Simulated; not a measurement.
Here is a crystal structure:

```
CELL_PARAMETERS angstrom
4.56847 0.00000 0.00000
0.00000 4.56847 0.00000
0.00000 0.00000 4.56847
ATOMIC_POSITIONS crystal
Zr 0.00000 0.00000 0.00000
N 0.50000 0.00000 0.00000
Zr 0.00000 0.50000 0.50000
N 0.50000 0.50000 0.50000
Zr 0.50000 0.00000 0.50000
N 0.00000 0.00000 0.50000
Zr 0.50000 0.50000 0.00000
N 0.00000 0.50000 0.00000
```

Summarise the structure in words.

It has the composition ZrN. The atoms follow space group Fm-3m (No. 225); the Bravais lattice is face-centred cubic. Prototype: rock salt (NaCl type). One cell contains 4 Zr, 4 N, 8 atoms in all. Each Zr has six N in an octahedral arrangement at 2.28 Å. Around each N lie six Zr in an octahedral arrangement at 2.28 Å. Some metal-metal contacts may not be counted. The bonds build a three-dimensional framework.

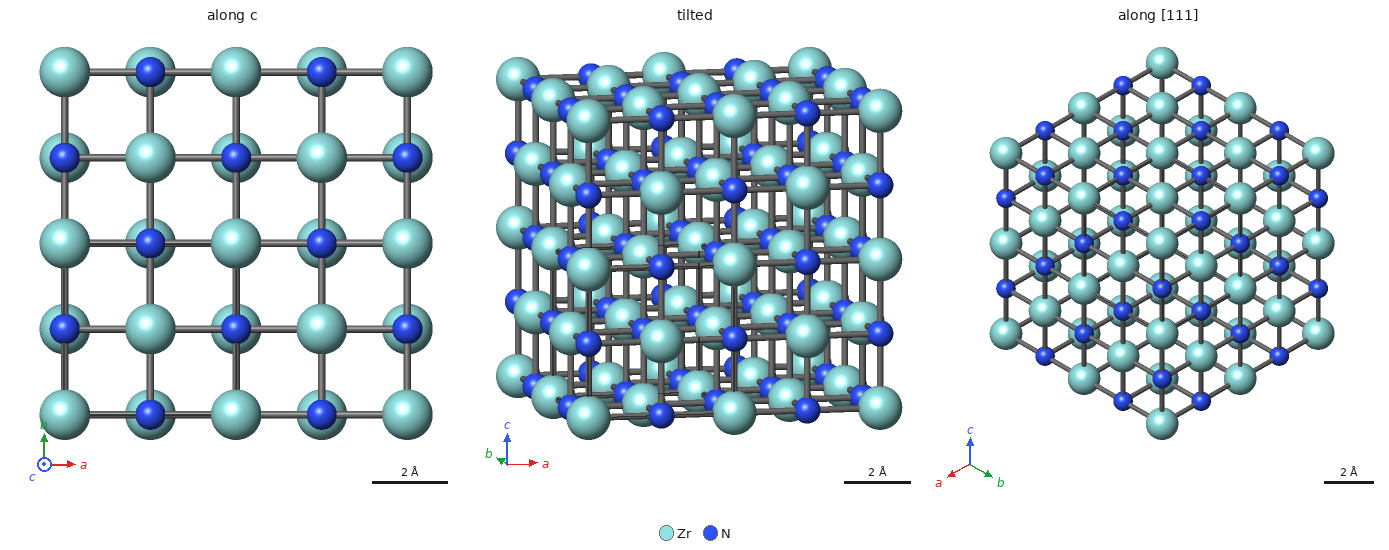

We look at a ball-and-stick model of the crystal along the c axis, slightly off an axis and along [111]. The drawing covers 2×2×2 cells, and the solid lines enclose one conventional unit cell. Colours: zirconium light teal, nitrogen blue.

Source of the structure: a structure as deposited in the Crystallography Open Database. Earlier steps of the study may have refined or changed the cell and positions. It went into a calculation with the program.

Cost: the run behind this (2 atoms in its input) needed 32 s of wall time on one thread of Intel Xeon at 2.5 GHz (Skylake/Cascade Lake), with a peak memory of 0.44 GiB. The command was `dft run input.yaml --threads 1 --pin off --max-ram 3072MiB --backend cpu --events-out ev --progress --plain --runs-dir out`. The host was shared, so the time is rough. The program was a development build.
